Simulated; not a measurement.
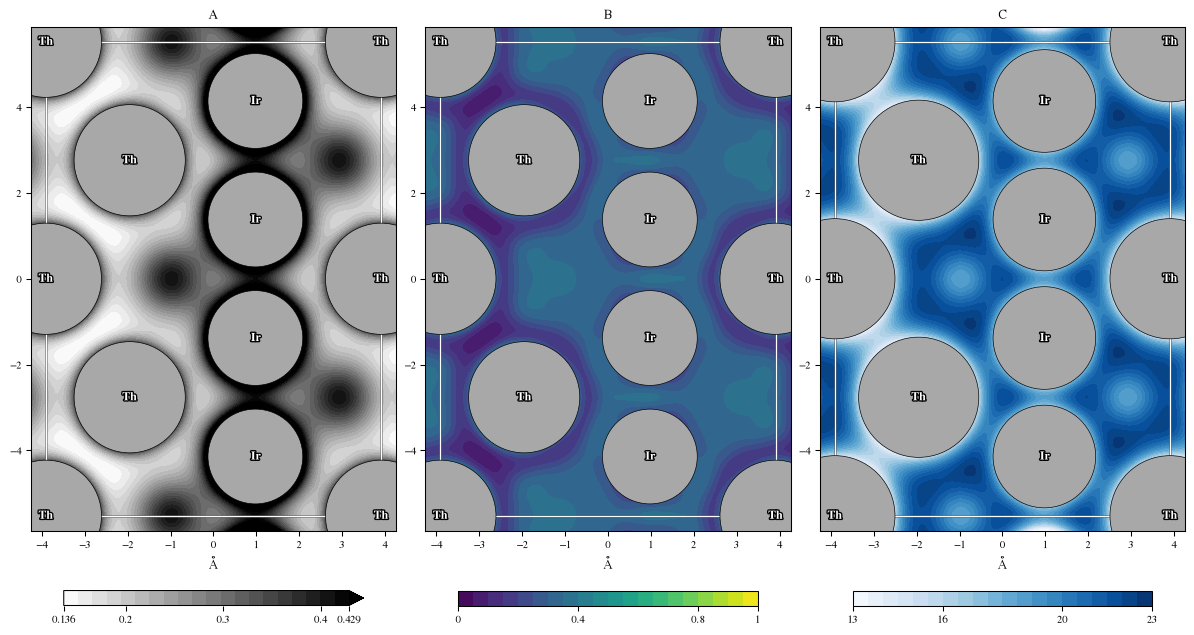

ThIr2: 3 fields on the (011) plane of the conventional cell, with unlabelled colour scales. Grey discs cover the atomic cores.

Space group Fd-3m; started from the MgCu2 prototype; changed on purpose from its base cell (volume × 1.040); computed pressure about −7 GPa in this cell; computed without spin polarisation.

Level of theory: DFT PBE, scalar-relativistic, plane waves, PAW.

```
Th Ir
1.0
     7.80910    0.00000    0.00000
     0.00000    7.80910    0.00000
     0.00000    0.00000    7.80910
Th Ir
8 16
Direct
  0.25000 0.25000 0.25000
  0.75000 0.75000 0.25000
  0.75000 0.25000 0.75000
  0.25000 0.75000 0.75000
  0.00000 0.00000 0.00000
  0.50000 0.50000 0.00000
  0.50000 0.00000 0.50000
  0.00000 0.50000 0.50000
  0.62500 0.12500 0.12500
  0.12500 0.62500 0.12500
  0.12500 0.12500 0.62500
  0.62500 0.62500 0.62500
  0.62500 0.37500 0.37500
  0.12500 0.87500 0.37500
  0.12500 0.37500 0.87500
  0.62500 0.87500 0.87500
  0.87500 0.12500 0.37500
  0.37500 0.62500 0.37500
  0.37500 0.12500 0.87500
  0.87500 0.62500 0.87500
  0.87500 0.37500 0.12500
  0.37500 0.87500 0.12500
  0.37500 0.37500 0.62500
  0.87500 0.87500 0.62500
```

Q: The panels show electron localisation function, electrostatic potential energy of an electron and valence pseudo-density in some order. Assign them.

A: Panel A: valence pseudo-density. Panel B: electron localisation function. Panel C: electrostatic potential energy of an electron (low next to the atoms, rising into the space between them). From the grid: Ir–Ir (2.76 Å): ρ is about 0.41 e/Å³ halfway; the ELF is about 0.35 at the midpoint. Th–Ir (3.24 Å): the density is about 0.22 e/Å³ at the midpoint; the ELF is about 0.25 at the midpoint (no shared electron pair shows on this line).

Timing: the PBE single point behind this (6 atoms in its input) took 4.7 s (wall time) on 4 threads of Arm Neoverse V1, with a peak memory of 0.57 GiB. Command: `dft run input.yaml --threads 4 --pin off --max-ram 8192MiB --backend cpu --events-out ev --progress --plain --runs-dir out`. The host was shared, and the program was a development build.
